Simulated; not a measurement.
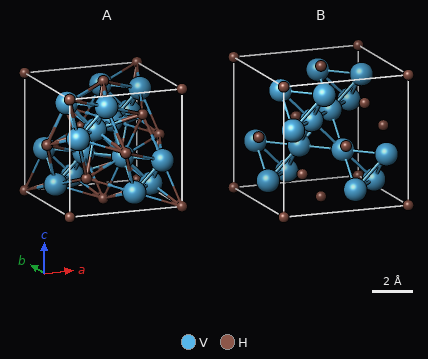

Two geometries of crystalline V₂H (built on the cubic Laves (C15)_227 type) (coarse preliminary run), drawn at one scale. One is the start of a relaxation, the other its converged end. The picture is a ball-and-stick view of the conventional cell (4 times the calculation's cell), seen slightly off an axis. Lengths and directions refer to the drawn axes.

Method: DFT PBE, scalar-relativistic, plane waves, PAW. (plane-wave cutoff 420 eV; k-point mesh 6 × 6 × 6; occupations gaussian; smearing width 0.1 eV; no spin polarisation; cell and atoms relaxed; force threshold 0.04 eV/Å; at most 70 steps)

**Which of the two is the end point?**

Structure B is the relaxed one. Case: cubic Laves (C15) type (Fd-3m, No. 227). The energy falls by 417 meV per atom in 5 accepted moves (7 points after the start). All forces vanish by symmetry, so only the cell relaxes. Pressure: 48.52 GPa at the start and 0.32 GPa at the end. The SCF was repeated twice at an unchanged geometry on a basis and grid sized afresh for the cell, which shifted the energy by 12.2 meV per atom at most. The atoms keep their places relative to the cell (all moves are under 0.005 Å). The drawn cell changes as follows: a = b = c 6.124 → 6.795 Å (+11.0 %); the volume changes by +36.6 %. Among the contacts that change: H–V 2.539 → 2.817 Å, V–V 2.165 → 2.402 Å. The space group stays Fd-3m (No. 227). Cost: 14 s on 1 thread of Intel(R) Xeon(R) Platinum 8488C (Sapphire Rapids) (shared host), peak memory 0.41 GiB.
